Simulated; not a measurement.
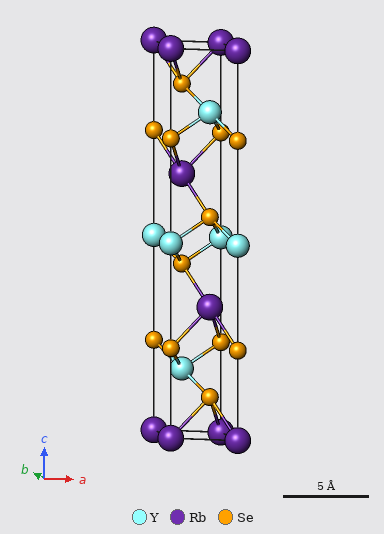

View slightly off an axis, drawn as a ball-and-stick model. The edges of the conventional unit cell are marked. Cell: a = 4.12 Å, b = 4.12 Å, c = 23.28 Å, α = 90.00°, β = 90.00°, γ = 120.00°.

The model is a generated cell, made by putting these elements into a known structure type (the compound may or may not exist in this form); its atoms and cell weren't optimised. It went into a calculation with the program.

Notes on the structure:

The stoichiometry is RbYSe2. It belongs to space group R-3m (No. 166) and has a rhombohedral (trigonal R) lattice. The cell holds 12 atoms (3 Rb, 3 Y, 6 Se), Z = 3. Y bonds to six Se in an octahedral arrangement at about 2.8 Å. Each Rb has six Se at about 3.4 Å. The Se atoms are each bonded to three Y and three Rb in a distorted octahedral arrangement (about 2.8 Å to Y, 3.4 Å to Rb). With all bonds counted the structure is a three-dimensional framework. Leaving out the bonds to Rb, what remains is YSe2 layers parallel to (001).

Method used: DFT, PAW plane waves, PBEsol. It ran with E_cut = 420 eV, k-points about 0.25 Å⁻¹ apart, Fermi-Dirac smearing of 0.04 eV, no spin polarisation.

How large a gap does the method give, if there is one?

A semiconductor at this level, with a gap of 1.82 eV on the k-mesh.

Predict the Bader charges.

Rb +0.75 e; Y +1.84 e; Se -1.29 e.

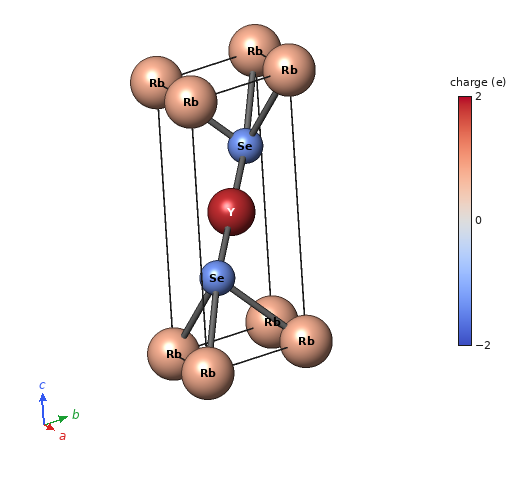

The atoms coloured by those charges. The run's cell of 4 atoms is drawn, so axes and origin can differ from the first picture.

Can this geometry be taken as optimised?

No. The largest force is 0.48 eV/Å, on Se. The pressure is 2.3 GPa, so the cell would expand.

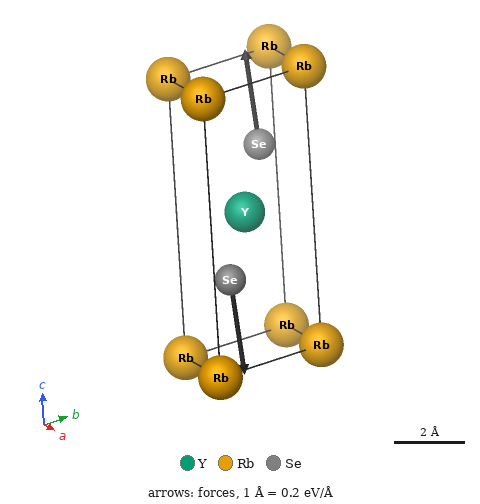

The forces as arrows. The run's cell of 4 atoms is drawn, so axes and origin can differ from the first picture.

Timing: the run behind this (4 atoms in its input) took 38 s of wall time on one thread (processor not recorded). The program was a development build.
